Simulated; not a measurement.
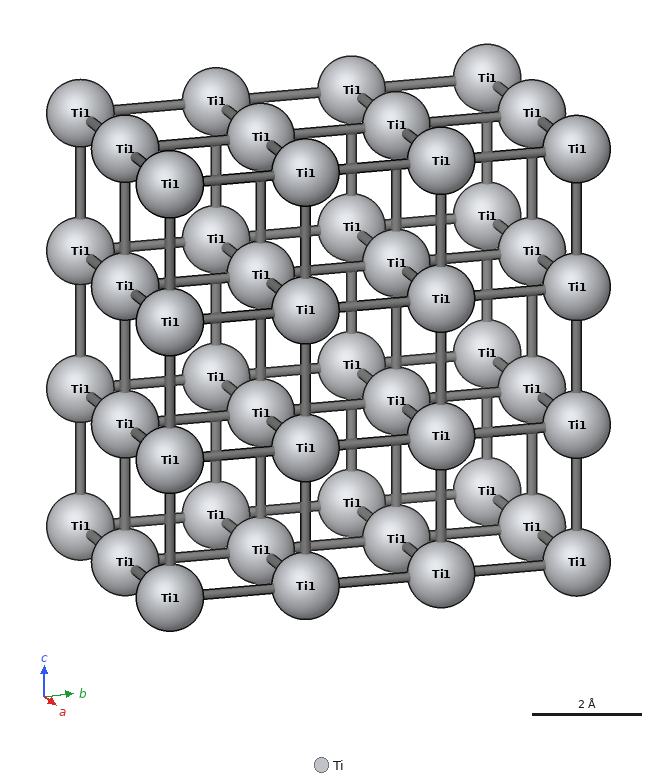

Figure 1. The structure (ball-and-stick view of the cell of the calculation, repeated 2 × 3 × 3, seen slightly off an axis; atoms are numbered from 1 in the order of the input). Near neighbours in the crystal (not all of them lie inside the picture): Ti has 6 Ti at 2.64 Å.

Ti: band-structure calculation

Ti (Pm-3m, 1 atom in the cell), computed with DFT, PBE, PAW with the program's default frozen-core files, scalar-relativistic, no spin polarisation.

It belongs to a series of runs on one base structure; here: volume scaled by 1, PAW files. Figures and captions count atoms from 1; the log counts them from 0 in places.

Input file:
```yaml
crystal:
  lattice:
    - [2.6391381769, 0.0, 0.0]
    - [0.0, 2.6391381769, 0.0]
    - [0.0, 0.0, 2.6391381769]
  atoms:
    - { symbol: Ti, position: [0.0, 0.0, 0.0] }
kpoints:
  mp_grid: { grid: [14, 14, 14] }
  band_path:
    path:
      - [0.0, 0.0, 0.0]
      - [0.0, 0.5, 0.0]
      - [0.5, 0.5, 0.0]
      - [0.0, 0.0, 0.0]
      - [0.5, 0.5, 0.5]
      - [0.0, 0.5, 0.0]
      - [0.5, 0.5, 0.5]
      - [0.5, 0.5, 0.0]
    npoints: 8
scf:
  occupations: { method: fermi_dirac, width: 0.05 }
hamiltonian:
  xc: pbe
  pseudopotentials: { kind: paw }
output:
  forces: true
  stress: true
  eigenvalues: true
  populations: true
  dos: { projected: true, de: 0.2, e_range: [-14, 8] }
  write_density: true
  write_potential: true
  elf: true
  volumetric_format: npy
```

Run on 1 thread of Arm Neoverse V2, 24 GiB of memory available, shared host.

Launched with:
```bash
dft run input.yaml --threads 1 --pin off --max-ram 2048MiB --backend cpu --events-out ev --progress --plain --runs-dir out
```

Output:
```
Engine: dft, aarch64-unknown-linux-gnu
Pseudopotentials: kind: paw
Pseudopotential: Ti, paw, valence charge 12, recommended cutoff 420 eV (normal), Ti.paw
Functional definition: PBE
  parameter kappa = 0.804
  parameter beta = 0.06672455060314922
  exchange = pbe_x(kappa = kappa, mu = beta*pi^2/3)
  correlation = pbe_c(beta = beta)
Crystal: 1 atoms, lattice volume = 18.382 Å³
Basis set: ecut = 420 eV, 365 PW (Γ), exchange–correlation on 36×36×36 points (8 copies of the dense FFT grid, shifted against one another)
Bands: 10, of which v1, the nominal top of the filled ones, is band 6 counted from 1 (5 counted from 0)
Symmetry: 48 space group operations
Space group: Pm-3m (ITA 221), of the structure as read, at distance tolerance 2.6e-5 Å
k-points: 120 of 2744
Non-local potential: Ti, projectors of the file, l = 0: 3, l = 1: 2, l = 2: 3, l = 3: 1
PAW form: soft (Blöchl's): semilocal exchange-correlation on the pseudo side does not see the compensation charge
PAW one-centre angular grid: Ti, 590 points (default); XC on 64 Gauss nodes
Initial density: superposition of atomic densities (neutral atoms: chi_scale 0, normalization atom), corrected by the library's trained network
Initial wavefunctions: pseudopotential atomic-orbital guess
Functional: x = pbe(κ = 0.804, μ = 0.2195149727645171), c = pbe(β = 0.06672455060314922)
SCF iter   1: F=—  HF=-2498.838683 eV  |F-HF|=—  |Δ(HF+E_count)|=         —  Δρ=6.49e-3  dr2=8.17e-3  ethr=1.77e-3  ⟨swp⟩=4.7  Hψ=6575  notcnv=0
preconditioner: auto → none  [metal: Δε(μ)=0.010 eV  Ē_g=3.973 eV  σ=0.050 eV  W_gap=0.05  n_scr=6 (ndim 8)  ℏωp=17.3 eV  f_vac=0.000  D(μ)=2.56/eV (n_scr^D=32)  sad-step TF]
SCF iter   2: F=—  HF=-2498.836733 eV  |F-HF|=—  |Δ(HF+E_count)|=   1.95e-3  Δρ=2.66e-3  dr2=1.31e-3  ethr=6.81e-5  ⟨swp⟩=2.0  Hψ=2575  notcnv=0
SCF iter   3: F=—  HF=-2498.836430 eV  |F-HF|=—  |Δ(HF+E_count)|=   3.03e-4  Δρ=5.35e-4  dr2=4.30e-5  ethr=1.09e-5  ⟨swp⟩=2.0  Hψ=1417  notcnv=0
SCF iter   4: F=—  HF=-2498.836469 eV  |F-HF|=—  |Δ(HF+E_count)|=   3.88e-5  Δρ=9.51e-5  dr2=1.59e-6  ethr=3.58e-7  ⟨swp⟩=2.0  Hψ=1457  notcnv=0
iter 5 did not close the SCF: its close was put off for the readings that it lacked (scf_convergence_deferred on its scf_iter line)
SCF iter   5: F=-2498.836469 eV  HF=-2498.836469 eV  |F-HF|=2.72e-9  |Δ(HF+E_count)|=   2.20e-7  Δρ=9.56e-6  dr2=8.61e-9  ethr=1.33e-8  ⟨swp⟩=2.8  Hψ=1823  notcnv=0
SCF iter   6: F=-2498.836469 eV  HF=-2498.836469 eV  |F-HF|=2.06e-10  |Δ(HF+E_count)|=   1.55e-9  Δρ=1.33e-6  dr2=2.63e-10  ethr=7.18e-11  ⟨swp⟩=4.0  Hψ=5402  notcnv=0
SCF 1 converged in 6 iterations: F = -2498.836469 eV  dr2 = 2.63e-10
  greatest PAW one-centre occupation: 0.999 electrons in one spin orbital (limit 2), on the Ti atom at site 0 (counted from 0), in its partial waves of l = 0
```

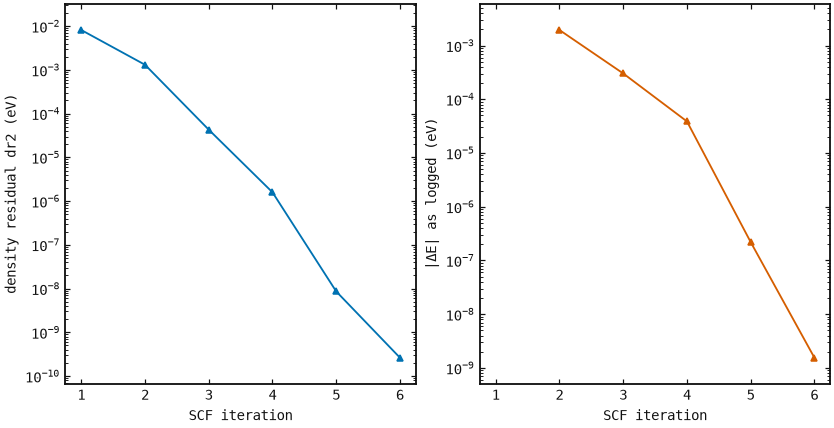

Figure 2. Convergence of the self-consistent field: density residual dr2 and size of the energy change against the SCF iteration. The residual falls at every step.

```
NSCF: frozen V_eff on 57 k-points
SCF converged after 6 iterations
Free energy (F): -2498.836469 eV
Harris-Foulkes:  -2498.836469 eV  (|F-HF|=2.06e-10)
Internal energy: -2498.815762 eV  (E = F + TS)
E sigma→0 (E₀):  -2498.826115 eV
Entropy (-TS):   -0.020708 eV (-20.708 meV/atom)
Fermi energy:    12.306047 eV
--- Per-component energies (eV) ---
  E_band       = -166.473862
  E_kinetic    = 273.978114
  E_local      = -888.584690  (includes V_loc(G=0)·N_el)
  E_nonlocal   = 10.247820
  E_hartree    = 366.194799
  E_xc         = -97.164287
  E_vxc        = -121.545839  (∫ρ·V_xc dr)
  E_paw        = -1048.867096  (= ΣΔE_a)
  E_vpaw       = -172.958385  (= ΣTr[D̂ρ^β])
  E_aug_tail   = 0.000112  (compensation charges beyond the density's cutoff)
  E_ewald      = -1114.620534
  E_smearing   = -0.020708  (= −TS)
  E_closure    = 0.000000  (closes the sum)
  Σ components = -2498.836469   (vs F -2498.836469, Δ=0.00e0)
--- Forces (eV/Å), atoms counted from 1 ---
  atom   1  Ti    -0.00000000    -0.00000000     0.00000000
  max |Σ_I F_I| component: 2.67e-32 eV/Å
--- Stress (GPa, compression-positive) ---
        0.014366      -0.000000       0.000000
       -0.000000       0.014366       0.000000
        0.000000       0.000000       0.014366
  P = ⅓ Tr σ = 0.0144 GPa (0.144 kbar)
--- Band table (eV; the first three rows and the last of 120) ---
  k-point 0: bands = ["-44.2071", "-20.0097", "-20.0097", "-20.0097", "6.6355", "11.0318", "11.0318", "16.2397", "16.2397", "16.2397"]
  k-point 1: bands = ["-44.2009", "-20.0546", "-20.0059", "-20.0059", "6.7674", "11.0642", "11.1267", "16.1279", "16.1279", "16.2479"]
  k-point 2: bands = ["-44.1837", "-20.1792", "-19.9953", "-19.9953", "7.1490", "11.1566", "11.3930", "15.8293", "15.8293", "16.2711"]
  k-point 119: bands = ["-43.8457", "-20.6311", "-20.6311", "-20.6311", "11.1574", "11.1574", "11.1574", "17.4472", "17.4472", "21.3025"]
--- Löwdin populations: 1 site ---
  site symbol       q [e]
     0     Ti     11.8651
  spilling = 0.011238 (of n_electrons = 12.000000)
```

File dos.tsv:
```
# E-E_F[eV]	g_bin_mean(E)[states/eV]	N(E)
# format = dft-dos/2
# fermi_ev = 12.306047
# fermi_mp_grid = 14 14 14
# fermi_mp_shift = 0 0 0
# tetrahedron_fermi_ev = 12.322410
# g_bin_mean(E): the states in a bin one row spacing wide, centred on E, divided by that spacing. States that the method places at a single energy (under output.dos.method: tetrahedron, those of a tetrahedron whose four corners have one energy) are counted whole in the row whose bin holds that energy (on the edge of two bins, in the lower row). The sum of g_bin_mean over a run of rows, times the row spacing, is the number of states from half a spacing under the first of them to half a spacing over the last (a plain sum, not the trapezoid rule).
-14.000000	0.000000e0	8.000000e0
-13.800000	0.000000e0	8.000000e0
-13.600000	0.000000e0	8.000000e0
-13.400000	0.000000e0	8.000000e0
-13.200000	0.000000e0	8.000000e0
-13.000000	0.000000e0	8.000000e0
-12.800000	0.000000e0	8.000000e0
-12.600000	0.000000e0	8.000000e0
-12.400000	0.000000e0	8.000000e0
-12.200000	0.000000e0	8.000000e0
-12.000000	0.000000e0	8.000000e0
-11.800000	0.000000e0	8.000000e0
-11.600000	0.000000e0	8.000000e0
-11.400000	0.000000e0	8.000000e0
-11.200000	0.000000e0	8.000000e0
-11.000000	0.000000e0	8.000000e0
-10.800000	0.000000e0	8.000000e0
-10.600000	0.000000e0	8.000000e0
-10.400000	0.000000e0	8.000000e0
-10.200000	0.000000e0	8.000000e0
-10.000000	0.000000e0	8.000000e0
-9.800000	0.000000e0	8.000000e0
-9.600000	0.000000e0	8.000000e0
-9.400000	0.000000e0	8.000000e0
-9.200000	0.000000e0	8.000000e0
-9.000000	0.000000e0	8.000000e0
-8.800000	0.000000e0	8.000000e0
-8.600000	0.000000e0	8.000000e0
-8.400000	0.000000e0	8.000000e0
-8.200000	0.000000e0	8.000000e0
-8.000000	0.000000e0	8.000000e0
-7.800000	0.000000e0	8.000000e0
-7.600000	0.000000e0	8.000000e0
-7.400000	0.000000e0	8.000000e0
-7.200000	0.000000e0	8.000000e0
-7.000000	0.000000e0	8.000000e0
-6.800000	0.000000e0	8.000000e0
-6.600000	0.000000e0	8.000000e0
-6.400000	0.000000e0	8.000000e0
-6.200000	0.000000e0	8.000000e0
-6.000000	0.000000e0	8.000000e0
-5.800000	0.000000e0	8.000000e0
-5.600000	1.033727e-2	8.000150e0
-5.400000	4.478957e-2	8.006230e0
-5.200000	6.451417e-2	8.016821e0
-5.000000	8.215925e-2	8.031902e0
-4.800000	9.629499e-2	8.049585e0
-4.600000	1.130138e-1	8.070464e0
-4.400000	1.288011e-1	8.094771e0
-4.200000	1.432011e-1	8.121932e0
-4.000000	1.599670e-1	8.152135e0
-3.800000	1.795969e-1	8.186083e0
-3.600000	1.981009e-1	8.223879e0
-3.400000	2.205990e-1	8.265578e0
-3.200000	2.465914e-1	8.312261e0
-3.000000	2.754770e-1	8.364304e0
-2.800000	3.190688e-1	8.423403e0
-2.600000	4.682242e-1	8.493534e0
-2.400000	8.111679e-1	8.621609e0
-2.200000	1.303968e0	8.828141e0
-2.000000	1.474968e0	9.120294e0
-1.800000	1.526092e0	9.418423e0
-1.600000	1.456043e0	9.733763e0
-1.400000	5.703004e-1	9.942042e0
-1.200000	2.414083e-1	1.000237e1
-1.000000	4.970510e-1	1.006844e1
-0.800000	1.027644e0	1.021137e1
-0.600000	2.244660e0	1.049561e1
-0.400000	2.421557e0	1.106444e1
-0.200000	2.225482e0	1.147782e1
0.000000	2.406198e0	1.196008e1
0.200000	2.148162e0	1.239625e1
0.400000	1.957804e0	1.284840e1
0.600000	1.335100e0	1.315367e1
0.800000	8.699020e-1	1.337482e1
1.000000	6.572287e-1	1.352162e1
1.200000	7.661655e-1	1.365617e1
1.400000	1.188992e0	1.383214e1
1.600000	1.810800e0	1.419461e1
1.800000	1.486479e0	1.448403e1
2.000000	1.756586e0	1.479582e1
2.200000	1.941405e0	1.518716e1
2.400000	1.635404e0	1.554993e1
2.600000	1.590698e0	1.584840e1
2.800000	3.056287e0	1.630046e1
3.000000	2.829919e0	1.691913e1
3.200000	2.289031e0	1.744159e1
3.400000	1.835768e0	1.783702e1
3.600000	1.937365e0	1.821143e1
3.800000	1.833951e0	1.860067e1
4.000000	1.119653e0	1.891538e1
4.200000	6.134404e-1	1.906342e1
4.400000	5.702326e-1	1.918134e1
4.600000	5.592415e-1	1.929366e1
4.800000	4.870659e-1	1.940096e1
5.000000	3.599022e-1	1.948620e1
5.200000	2.542761e-1	1.954539e1
5.400000	2.207769e-1	1.959239e1
5.600000	1.942693e-1	1.963376e1
5.800000	1.764007e-1	1.967067e1
6.000000	1.610649e-1	1.970439e1
6.200000	1.470013e-1	1.973516e1
6.400000	1.340575e-1	1.976325e1
6.600000	1.216956e-1	1.978880e1
6.800000	1.112466e-1	1.981205e1
7.000000	1.019681e-1	1.983335e1
7.200000	9.344920e-2	1.985287e1
7.400000	8.545771e-2	1.987075e1
7.600000	7.795729e-2	1.988708e1
7.800000	7.135553e-2	1.990198e1
8.000000	6.563127e-2	1.991566e1
```

File populations.tsv:
```
# site	symbol	l	j	q
# orbitals = lowdin
# n_electrons = 12.000000
# spilling = 0.011238
0	Ti	0_3S	-	1.914124
0	Ti	0_4S	-	0.878005
0	Ti	1_3P	-	5.975664
0	Ti	2_3D	-	3.097348
```

File rho_z.tsv:
```
# z_ang	rho[e/angstrom^3]
# format = dft-planar-average/11
# lattice	2.639138177	0.000000000	0.000000000
# lattice	0.000000000	2.639138177	0.000000000
# lattice	0.000000000	0.000000000	2.639138177
# sites	1
# site	22	0.000000000	0.000000000	0.000000000
0.000000	1.632899e0
0.146619	1.524413e0
0.293238	1.231363e0
0.439856	8.527037e-1
0.586475	5.183241e-1
0.733094	3.075682e-1
0.879713	2.111813e-1
1.026332	1.745544e-1
1.172950	1.603823e-1
1.319569	1.569203e-1
1.466188	1.603823e-1
1.612807	1.745544e-1
1.759425	2.111813e-1
1.906044	3.075682e-1
2.052663	5.183241e-1
2.199282	8.527037e-1
2.345901	1.231363e0
2.492519	1.524413e0
```

File v_z.tsv:
```
# z_ang	v_es[eV]	v_tot[eV]
# format = dft-planar-average/11
# xc	pbe
# density_cutoff_ev	1680
# datasets	Ti=:simpson_from_first_knot:soft
# lattice	2.639138177	0.000000000	0.000000000
# lattice	0.000000000	2.639138177	0.000000000
# lattice	0.000000000	0.000000000	2.639138177
# sites	1
# site	22	0.000000000	0.000000000	0.000000000
0.000000	-1.397896e0	-1.480521e1
0.146619	-1.026606e0	-1.425060e1
0.293238	1.216501e-1	-1.255820e1
0.439856	2.080838e0	-9.771503e0
0.586475	4.739537e0	-6.124336e0
0.733094	7.715338e0	-2.217248e0
0.879713	1.042935e1	1.155579e0
1.026332	1.228278e1	3.300263e0
1.172950	1.323046e1	4.282908e0
1.319569	1.354047e1	4.585955e0
1.466188	1.323046e1	4.282908e0
1.612807	1.228278e1	3.300263e0
1.759425	1.042935e1	1.155579e0
1.906044	7.715338e0	-2.217248e0
2.052663	4.739537e0	-6.124336e0
2.199282	2.080838e0	-9.771503e0
2.345901	1.216501e-1	-1.255820e1
2.492519	-1.026606e0	-1.425060e1
```

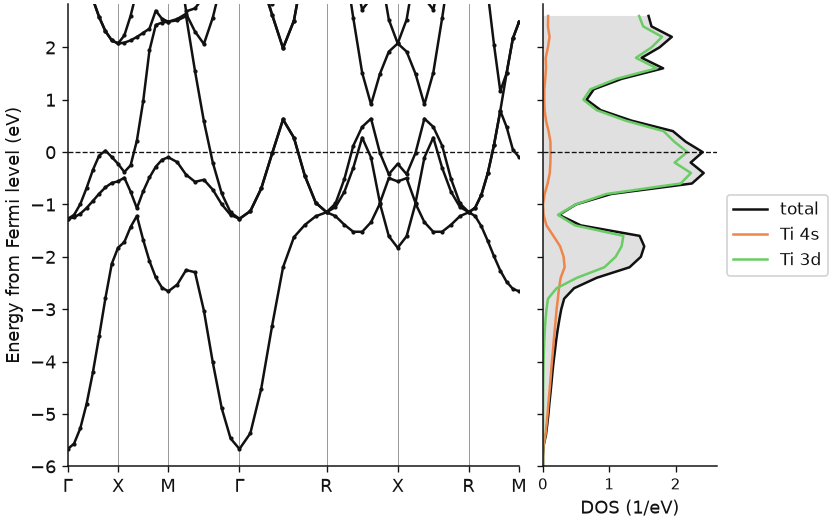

Figure 3. Band structure along Γ–X–M–Γ–R–X–R–M and density of states (projected on Löwdin-orthogonalised atomic shells), with energies from the Fermi level. Bands cross the Fermi level: a metal at this level of theory.

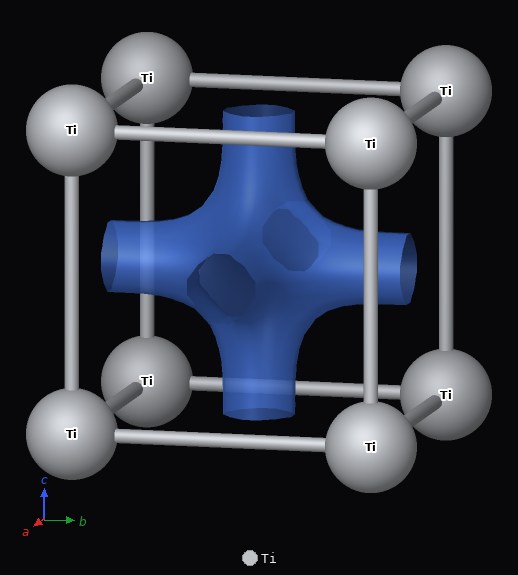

Figure 4. Isosurface of the ELF at 0.45 (blue), seen slightly off an axis. Only the valence region is drawn (cores and ρ < 0.01 e/Å³ removed). Sticks mark near contacts. The outline is the cell set on symmetry axes. The ELF exceeds this value in one network that runs through the whole crystal, counted in one cell of 1 atoms. Profiles from the grid: Ti–Ti (2.64 Å): the ELF is about 0.25 at the midpoint (no localised pair between them). The plotted fields are those of the smooth pseudo-waves, so they aren't physical inside the PAW spheres.

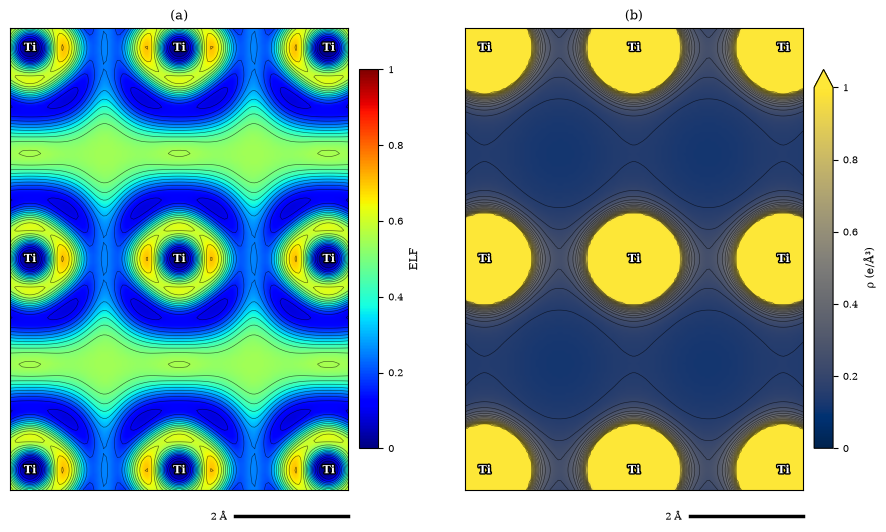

Figure 5. (a) ELF; (b) valence pseudo-density on the (110) plane of the conventional cell. Atoms in the plane: Ti. Ti–Ti (2.64 Å): the density is about 0.26 e/Å³ at the midpoint; the ELF is about 0.25 at the midpoint; no shared electron pair. Away from the nuclei the density in this plane falls to 0.12 e/Å³ at its lowest. 5. The strong features right at Ti lie inside the PAW spheres (semicore, d or f shells) and say nothing about bonding.

Results in brief:

| quantity | value |
| --- | --- |
| outcome | converged |
| space group (tolerance 0.01 Å) | Pm-3m (221) |
| electrons treated | 12 |
| free energy | −2498.8365 eV |
| Fermi energy | 12.306 eV |
| pressure | 0.01 GPa |
| electronic character | metal |
| largest force (length of the vector) | under 0.001 eV/Å |
| wall time | 2 s |
| peak memory | 0.28 GiB |
